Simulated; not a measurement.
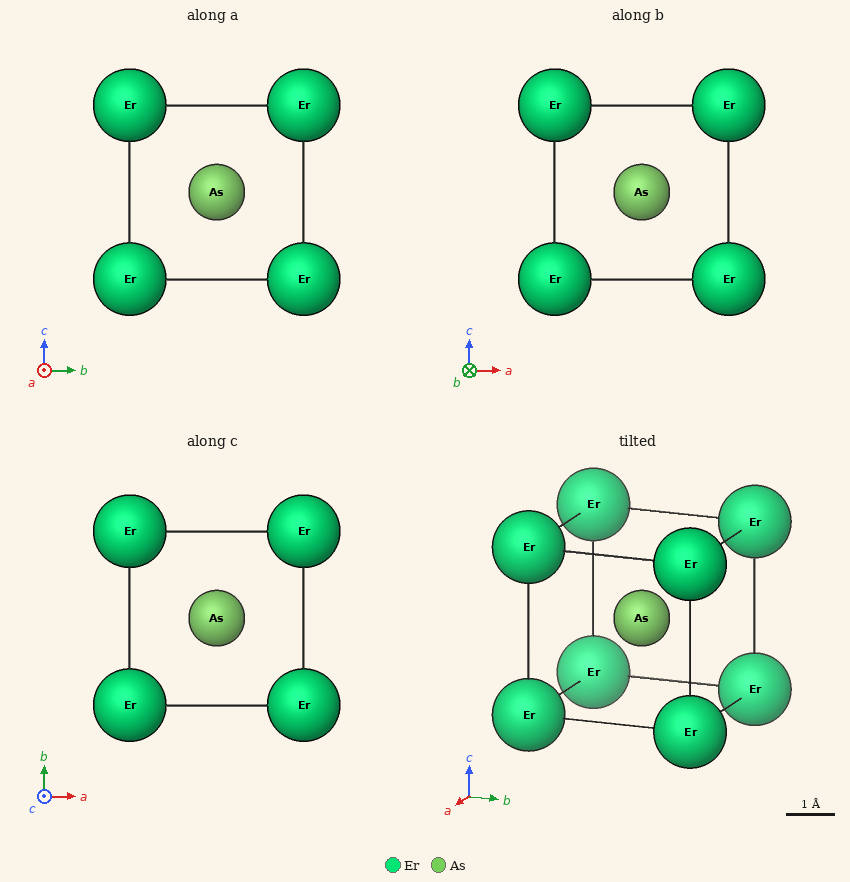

An orthographic spheres-only view of the structure, along the a axis, along the b axis, along the c axis and slightly off an axis. The edges of the conventional unit cell are marked.

Lattice parameters: a = 3.6669 Å, b = 3.6669 Å, c = 3.6669 Å, α = 90.000°, β = 90.000°, γ = 90.000°.

From the views, write a CIF with its space group and independent sites.

```cif
data_structure
_symmetry_space_group_name_H-M 'P m -3 m'
_symmetry_Int_Tables_number 221
_cell_length_a 3.6669
_cell_length_b 3.6669
_cell_length_c 3.6669
_cell_angle_alpha 90.000
_cell_angle_beta 90.000
_cell_angle_gamma 90.000
_cell_volume 49.31
loop_
_atom_site_label
_atom_site_type_symbol
_atom_site_symmetry_multiplicity
_atom_site_Wyckoff_symbol
_atom_site_fract_x
_atom_site_fract_y
_atom_site_fract_z
_atom_site_occupancy
Er1 Er 1 a 0.0000 0.0000 0.0000 1
As1 As 1 b 0.5000 0.5000 0.5000 1
```

Its origin is a structure type filled with these elements by a generator (whether the compound takes this form wasn't checked). The cell was then strained or its atoms displaced on purpose. The program was used for an electronic-structure calculation on it.

Time and hardware: the PBE single point behind this (2 atoms in its input) needed 45 s (wall time) on 2 threads of Arm Neoverse V2, with a peak memory of 0.46 GiB. Command: `dft run input.yaml --threads 2 --pin off --max-ram 2662MiB --backend cpu --events-out ev --progress --plain --runs-dir out`. The host was shared, and the program was a development build.
